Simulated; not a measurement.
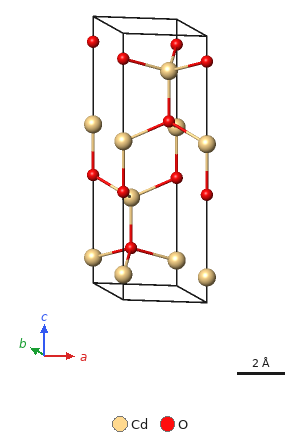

Normal modes of a crystal of CdO (a generated structure), at the zone centre. A ball-and-stick model of the cell of the calculation, seen slightly off an axis.

Level of theory: DFT PBE, scalar-relativistic, plane waves, PAW. Settings: plane-wave cutoff 420 eV; k-point mesh 12 × 12 × 4; occupations fermi dirac; smearing width 0.15 eV; no spin polarisation.

The frequencies depend somewhat on the k-mesh and the smearing.

Q: List the optical modes.

A: The calculation's cell holds 8 atoms, so there are 21 optical modes, in 14 levels. The optical modes span 4E₂ + 3E₁ + 4B₁ + 3A₁. No level is unstable.

```
level  symmetry  frequency (cm⁻¹)                    activity
    1        E₂                38                Raman-active
    2        E₂                40                Raman-active
    3        E₁                52  infrared- and Raman-active
    4        B₁               115                      silent
    5        B₁               117                      silent
    6        A₁               164  infrared- and Raman-active
    7        A₁               302  infrared- and Raman-active
    8        E₁               315  infrared- and Raman-active
    9        E₂               329                Raman-active
   10        E₂               332                Raman-active
   11        E₁               344  infrared- and Raman-active
   12        B₁               418                      silent
   13        B₁               425                      silent
   14        A₁               430  infrared- and Raman-active
```

In this calculation the crystal has no gap, so free carriers would screen its infrared response.

The modes drawn as arrows (one member of each degenerate set), 6 of the levels:

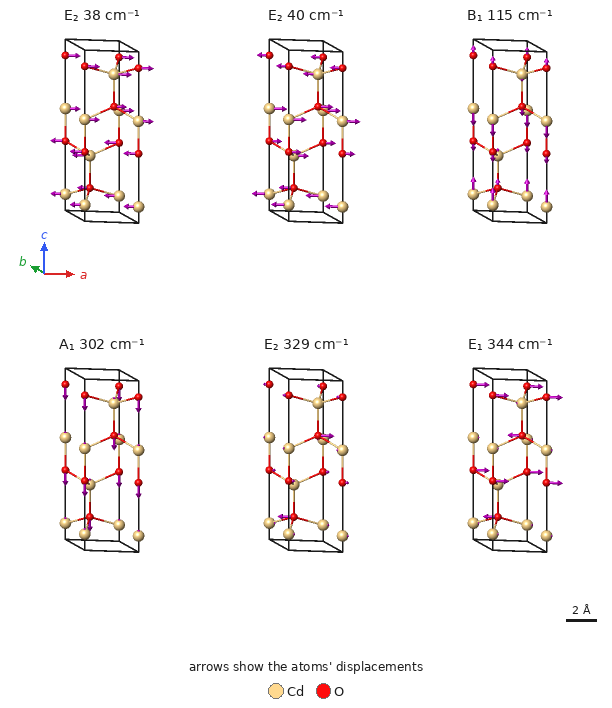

Run time: the PBE phonon run behind this took 14 min of wall time on 4 threads of Arm Neoverse V2, with a peak memory of 3.2 GiB. Launch command: `dft run input.yaml --threads 4 --pin off --max-ram 8192MiB --backend cpu --events-out ev --progress --plain --runs-dir out`. The host was shared with other jobs. The program was a development build.
